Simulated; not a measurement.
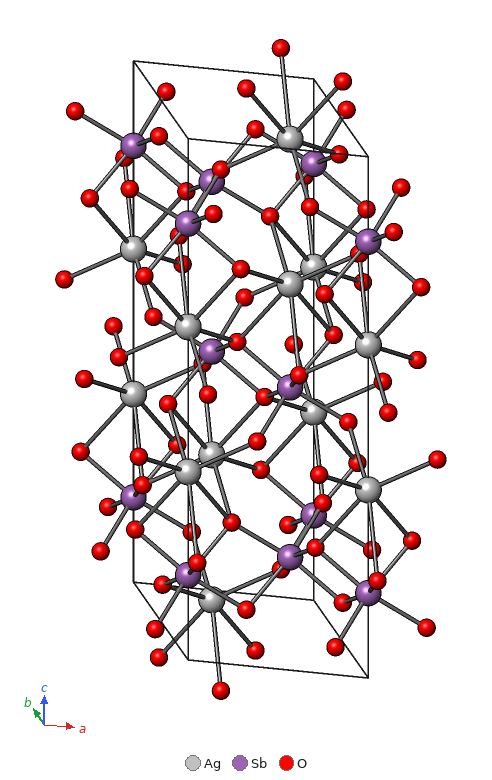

Shown here is a ball-and-stick view of the crystal, taken from a general direction. The wireframe shows the conventional unit cell. Some neighbours outside the box are added.

AgSbO$_{3}$, space group R-3 (No. 148), a = 5.34 Å, b = 5.34 Å, c = 16.77 Å, α = 90.00°, β = 90.00°, γ = 120.00°.

Level of theory and settings: DFT, r2SCAN, plane waves, PAW, E_cut = 500 eV, k-points about 0.23 Å⁻¹ apart, no spin polarisation.

**Metal or not?**

A semiconductor at this level, with a gap of 0.67 eV, indirect; the smallest direct gap is 0.69 eV.

**Give the pressure and its sign.**

The computed pressure is 0.0 GPa, close to zero.

Its origin is a structure type filled with these elements by a generator (whether the compound takes this form wasn't checked). Earlier steps of the study may have refined or changed the cell and positions. The program was used for an electronic-structure calculation on it.

The r2SCAN single point behind this (10 atoms in its input) took 25 s (wall time) on 4 threads of Arm Neoverse N1, with a peak memory of 1.1 GiB. The host was shared with other jobs. The program was a development build.
